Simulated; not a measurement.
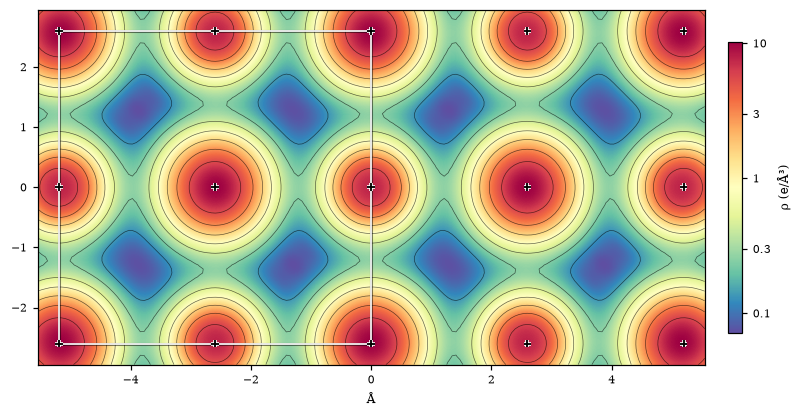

The valence pseudo-density on a plane through atoms (crosses mark nuclei in the plane).

Method: DFT, PBE, plane waves, PAW.

Candidates:
A. CsI, a = 7.79 Å, b = 7.79 Å, c = 7.79 Å, α = 90.00°, β = 90.00°, γ = 90.00°. Space group Fm-3m; started from the rocksalt prototype, which need not be the ambient phase.
B. ZrO$_{2}$, a = 3.56 Å, b = 3.63 Å, c = 5.09 Å, α = 90.00°, β = 90.00°, γ = 90.00°. Space group Immm; started from the fluorite prototype, which need not be the ambient phase; changed on purpose from its base cell (shear xy strain +2.0%); computed pressure about 4 GPa in this cell.
C. PbO, a = 5.20 Å, b = 5.20 Å, c = 5.20 Å, α = 90.00°, β = 90.00°, γ = 90.00°. Space group Fm-3m; started from the rocksalt prototype, which need not be the ambient phase; changed on purpose from its base cell (hydrostatic strain -0.3%); computed pressure about 4 GPa in this cell.

Q: Which system is this?

A: Candidate C: PbO on the (001) plane of the conventional cell, which holds Pb and O. Pb–O (2.60 Å): ρ is about 0.28 e/Å³ halfway.

Timing: 3 timed runs behind this (PBE single point; inputs of 2 to 3 atoms) took 5 to 5.9 s of wall time each, on 2 to 4 threads (processor not recorded). Launch command of the longest: `dft run input.yaml --threads 4 --pin off --max-ram 3686MiB --backend cpu --events-out ev --progress --plain --runs-dir out`. The program was a development build.
